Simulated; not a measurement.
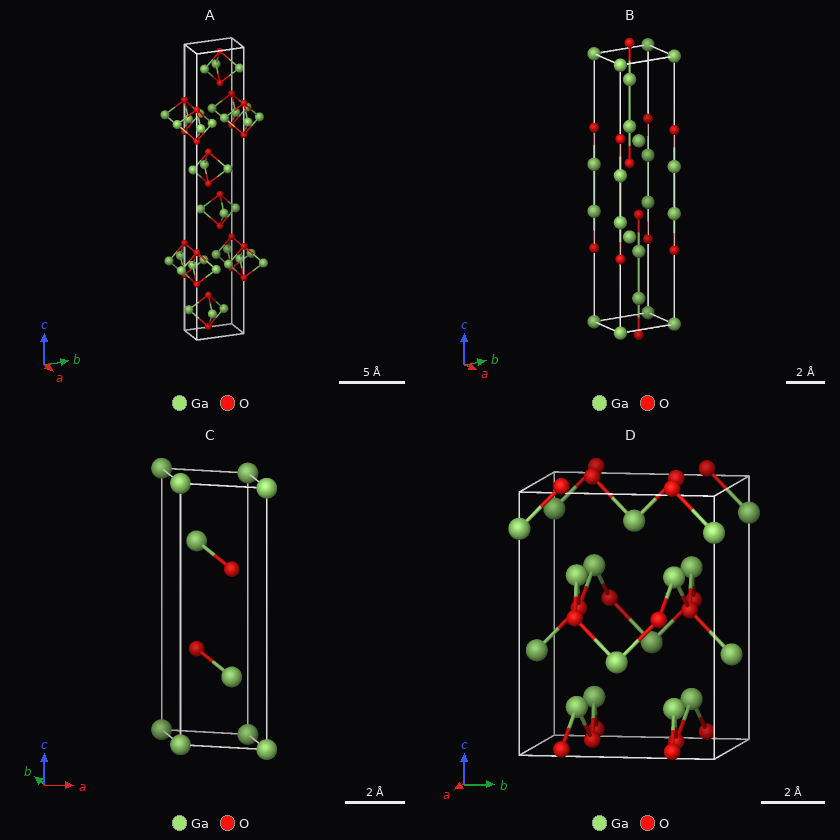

Four structures of Ga$_{3}$O$_{2}$, each relaxed to rest (conventional cells in solid outline, small ones repeated, each panel with its own scale). Method: DFT PBE, scalar-relativistic, plane waves, PAW, without spin polarisation.

> What are the structures shown?

A: 30 atoms a cell on a rhombohedral (trigonal R) lattice, R-3c; B: 15 atoms a cell on a rhombohedral (trigonal R) lattice, R-3m; C: 5 atoms a cell on a primitive hexagonal lattice, P-3m1; D: 20 atoms a cell on a face-centred orthorhombic lattice, Fmm2.

> Rank them by energy, lowest first.

C, then D (+60 meV/atom), A (+287 meV/atom) and B (+630 meV/atom), energies at zero smearing.

> Collect the results in a table.

| panel | structure | E − E(lowest) (meV/atom) | volume (Å³/atom) | gap (eV) |
| --- | --- | --- | --- | --- |
| C | P-3m1 | 0 | 14.9 | metal |
| D | Fmm2 | 60 | 16.2 | metal |
| A | R-3c | 287 | 15.4 | metal |
| B | R-3m | 630 | 15.7 | metal |

Some of these may be structure types tried for this composition rather than known phases, and the most stable form need not be among them. Gaps are taken on the k-mesh, the band path or extra points of each run.

Wall-clock times: PBE single point (5 atoms), 2.5 min; PBE cell relaxation (3 runs, 5 to 10 atoms), 90 s to 17 min each. They ran on one thread of Arm Neoverse V1 or Intel Xeon Platinum 8259CL (Skylake/Cascade Lake). This isn't a like-for-like benchmark. The hosts were shared, and the program was a development build.
